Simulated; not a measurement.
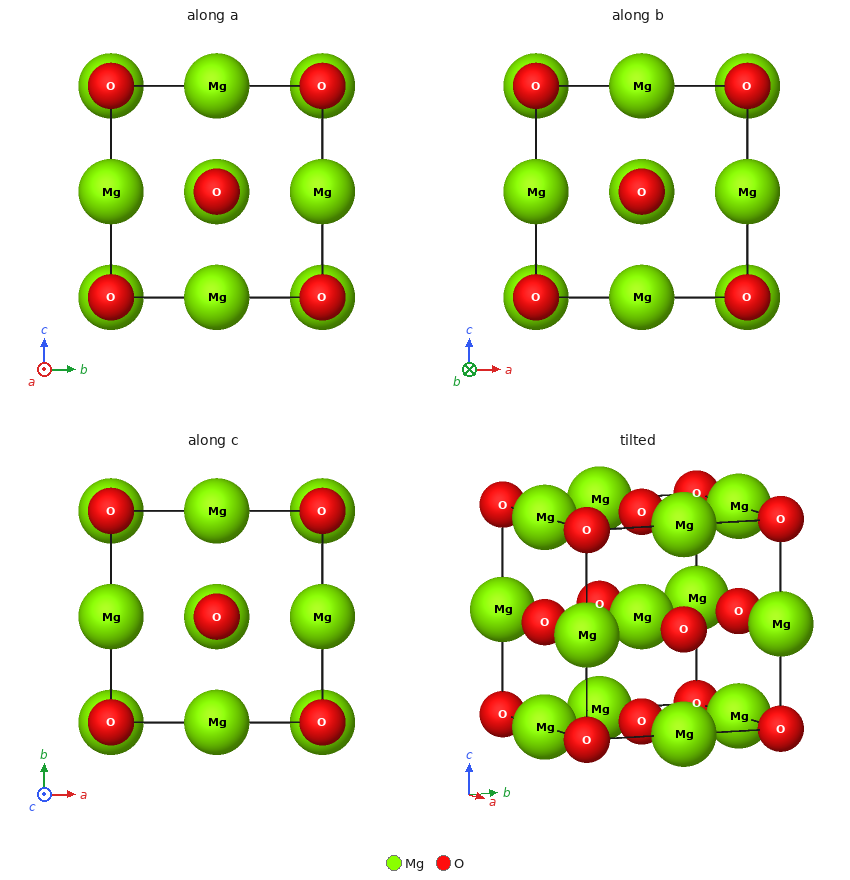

Drawn in the spheres-only manner and seen along the a axis, along the b axis, along the c axis and slightly off an axis. Lines trace the edges of the conventional unit cell.

Lattice parameters: a = 4.2538 Å, b = 4.2538 Å, c = 4.2538 Å, α = 90.000°, β = 90.000°, γ = 90.000°.

Write down what is shown as a CIF in P1 with every atom of the cell.

```cif
data_structure
_symmetry_space_group_name_H-M 'P 1'
_symmetry_Int_Tables_number 1
_cell_length_a 4.2538
_cell_length_b 4.2538
_cell_length_c 4.2538
_cell_angle_alpha 90.000
_cell_angle_beta 90.000
_cell_angle_gamma 90.000
_cell_volume 76.97
loop_
_atom_site_label
_atom_site_type_symbol
_atom_site_fract_x
_atom_site_fract_y
_atom_site_fract_z
_atom_site_occupancy
Mg1 Mg 0.5000 0.0000 0.0000 1
O1 O 0.0000 0.0000 0.0000 1
Mg2 Mg 0.5000 0.5000 0.5000 1
O2 O 0.0000 0.5000 0.5000 1
Mg3 Mg 0.0000 0.0000 0.5000 1
O3 O 0.5000 0.0000 0.5000 1
Mg4 Mg 0.0000 0.5000 0.0000 1
O4 O 0.5000 0.5000 0.0000 1
```

The initial geometry was a structure type filled with these elements by a generator (whether the compound takes this form wasn't checked). A relaxation with the program, DFT PBE, scalar-relativistic, plane waves, PAW gave the geometry drawn.

The PBE cell relaxation behind this (2 atoms in its input) took 3.3 s of wall time on one thread of Arm Neoverse V2, with a peak memory of 0.27 GiB. The command was `dft run input.yaml --threads 1 --pin off --max-ram 2048MiB --backend cpu --events-out ev --progress --plain --runs-dir out`. The host was shared, and the program was a development build.
